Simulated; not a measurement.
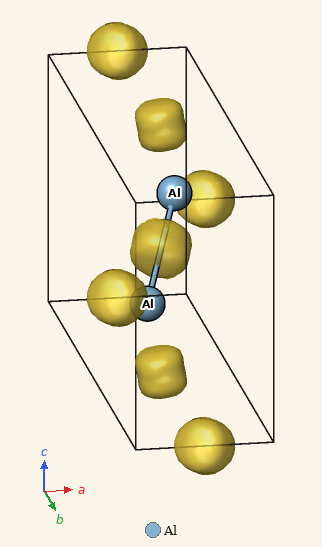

The picture shows: Al. Isosurface of the ELF at 0.85 (yellow), seen at an oblique angle. Core shells and regions of very low density are left out. Sticks mark near contacts.

Space group P-1; a generated structure, not necessarily the stable one; changed on purpose from its base cell (atoms moved at random by about 0.05 A); not relaxed (largest force 0.5 eV/Å).

All numbers below come from Kohn-Sham DFT of a periodic cell, PBE, built-in PAW.

In a PAW calculation such maps are meaningful between the atoms, not at the nuclei.

> Where are the electrons localised?

At this value the surface marks out three regions between bonded Al–Al atoms, counted in one cell of 2 atoms. Any copies at cell faces, edges or corners count once.

Values along the shortest contacts:
Al–Al (2.55 Å): the ELF peaks at about 0.95 between the atoms. Al–Al (2.63 Å): the ELF peaks at about 0.90 between the atoms.

> Does the calculation give a band gap?

It has no gap at the Fermi level at this level of theory.

Timing: a run of the PBE single point behind this (2 atoms in its input) took 5 s on one thread of Intel Xeon at 2.3 GHz, with a peak memory of 0.4 GiB. Command: `dft run input.yaml --threads 1 --pin off --max-ram 3584MiB --backend cpu --events-out ev --progress --plain --runs-dir out`. The host was shared, and the program was a development build.
